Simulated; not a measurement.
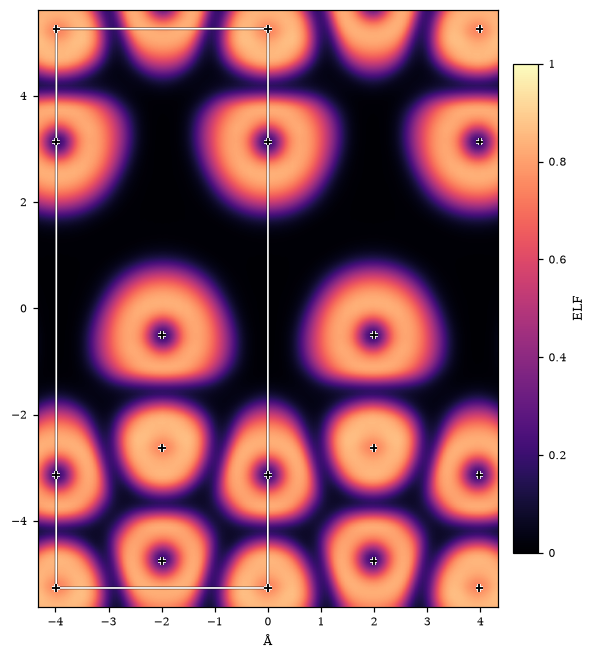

The electron localisation function on a plane through atoms (crosses mark nuclei in the plane).

Level of theory: DFT, PBEsol, plane waves, PAW.

Candidates:
A. HfO₂, a = 3.98 Å, b = 3.98 Å, c = 10.53 Å, α = 89.98°, β = 89.98°, γ = 90.00°. Space group I4₁/amd; a cell that goes back to a database of computed crystals (as listed there, or changed since), not necessarily the ambient phase; started from the SiS2-72 prototype, which need not be the ambient phase; changed on purpose from its base cell (shaken).
B. CsCu₂Br₃, a = 7.55 Å, b = 8.81 Å, c = 5.45 Å, α = 90.02°, β = 92.45°, γ = 89.98°. Space group Cm; a cell that goes back to a database of computed crystals (as listed there, or changed since), not necessarily the ambient phase; started from the LaAl2Cu3-65 prototype, which need not be the ambient phase; changed on purpose from its base cell (shaken); computed without spin polarisation.
C. K₂ZnS₂, a = 3.65 Å, b = 6.01 Å, c = 12.93 Å, α = 90.00°, β = 90.00°, γ = 90.00°. Space group Immm; a cell that goes back to a database of computed crystals (as listed there, or changed since), not necessarily the ambient phase; started from the Li2PdO2-71 prototype, which need not be the ambient phase.

Q: Which system is this?

A: Candidate A: HfO₂ on the (100) plane of the conventional cell, which holds Hf and O. Hf–O (2.05 Å): the ELF peaks at about 0.85 in the valence shell of O, 0.6 Å from its nucleus, and drops to about 0.20 between the two atoms (no shared electron pair shows on this line). Hf–O (2.13 Å): the ELF peaks at about 0.85 in the valence shell of O, 0.6 Å from its nucleus, and drops to about 0.15 between the two atoms: no localised pair shows between them.

Timing: 3 timed runs behind this (PBEsol relaxation; inputs of 5 to 6 atoms) took 71 s to 13 min of wall time each, on 2 threads of Arm Neoverse V1 or Arm Neoverse V2. Launch command: `dft run input.yaml --threads 2 --pin off --max-ram 2211MiB --backend cpu --events-out ev --progress --plain --runs-dir out`. The hosts were shared with other jobs. The program was a development build.
